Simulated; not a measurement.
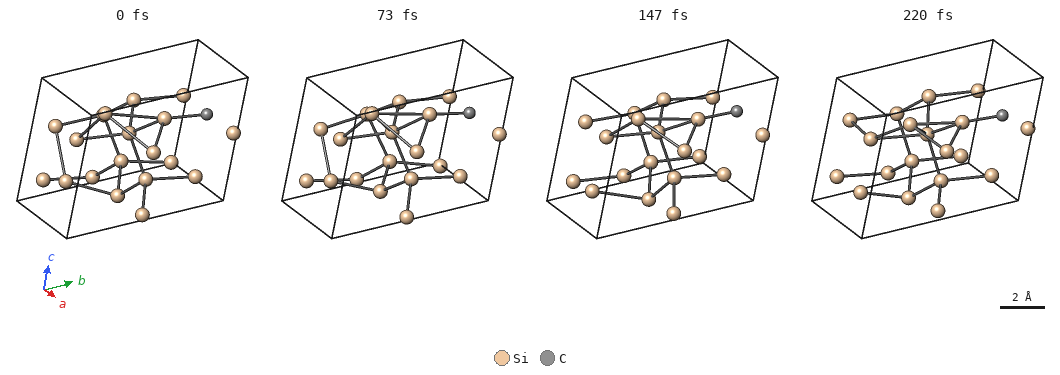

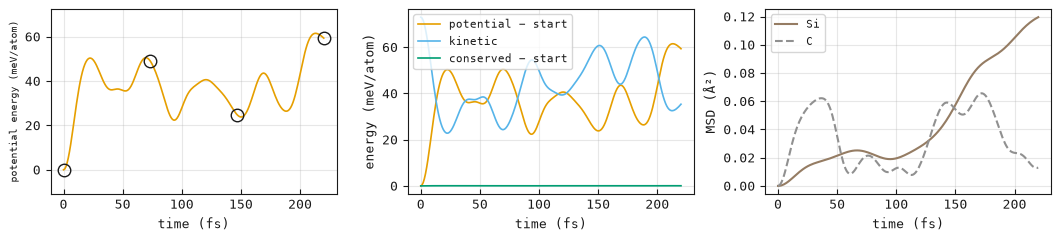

Molecular dynamics of Si with an interstitial C (17 atoms in the cell), 220 fs long. Frames and the history of the run. The picture is a ball-and-stick view of the reduced simulation cell, seen slightly off an axis. Bonds to atoms that aren't drawn are left out. Lengths and directions refer to the drawn axes.

Computed with DFT PBEsol, scalar-relativistic, plane waves, PAW. Set-up: plane-wave cutoff 420 eV; k-point mesh 2 × 2 × 2; Fermi-Dirac smearing 0.05 eV; spin collinear; low-accuracy preset; Nosé-Hoover thermostat (NVT); set temperature 600 K; time step 1 fs; thermostat time 200.0 fs.

**Describe the run.**

The mean temperature in the second half is 400 K (standard deviation 78 K). That is still far from the set 600 K: the thermostat hasn't settled it within this run. The potential energy in the second half lies on average 38.3 meV per atom above the first frame. Root-mean-square distances from the starting positions over the second half, with the common drift of all atoms taken out: Si 0.27 Å, C 0.20 Å. That is small against the typical shortest distance between atoms in the first frame, about 2.4 Å: the atoms vibrate about their sites and the arrangement holds. Bond changes: one Si–Si bond forms at about 136 fs; 2 Si–Si bonds break between 141 fs and 206 fs.

Limits of the set-up: the k-point mesh may be coarse for a cell with partly filled bands; the program's low-accuracy preset was used; the periodic images lie only 7.7 Å apart, so the values are limited by the cell's size.

PAW datasets: the set soft_1.

The PBEsol dynamics run behind this (17 atoms in its input) needed 16 min of wall time on one thread of AMD EPYC 9R45 (Zen 5), with a peak memory of 0.74 GiB. Launch command: `dft run input.yaml --threads 1 --pin off --max-ram 3072MiB --backend cpu --events-out ev --progress --plain --runs-dir out`. The host was shared with other jobs. The program was a development build.
